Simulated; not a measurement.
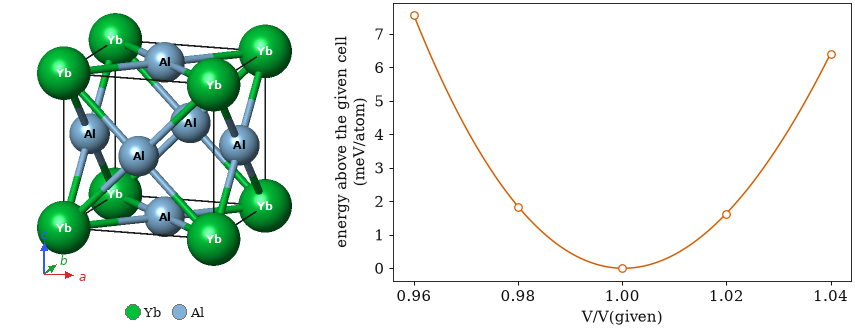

Plotted: energy above the given cell against V/V(given) for YbAl₃, space group Pm-3m (No. 221) (cell built by us, not taken from a database). The conventional cell is drawn beside the plot.

Cell as given: a = 4.178 Å, b = 4.178 Å, c = 4.178 Å, α = 90.00°, β = 90.00°, γ = 90.00°; 4 atoms.

Calculation: plane-wave density functional theory, PAW datasets, Gaussian smearing 0.05 eV: equation of state, the given cell scaled in volume with shape and atoms relaxed at each volume (as far as symmetry leaves them free); third-order Birch-Murnaghan fit. Level: PBEsol, no spin polarisation.

- PAW set: soft_2
- wave cutoff: 420 eV
- k mesh: 8×8×8

V(given) is 18.24 Å³/atom.

Question: Give the fitted equation-of-state parameters.

Answer: A third-order Birch–Murnaghan fit gives V0 = 18.24 Å³/atom, B0 = 76.4 GPa and B′ = 4.2.

Question: Is there a gap?

Answer: No, the levels on the k mesh show a metal at every point.

Run times: 5 of the runs behind this (PBEsol single point; inputs of 4 atoms) needed 2 to 9.7 s of wall time each (median 2.4 s), on 4 threads (processor not recorded). The program was a development build.
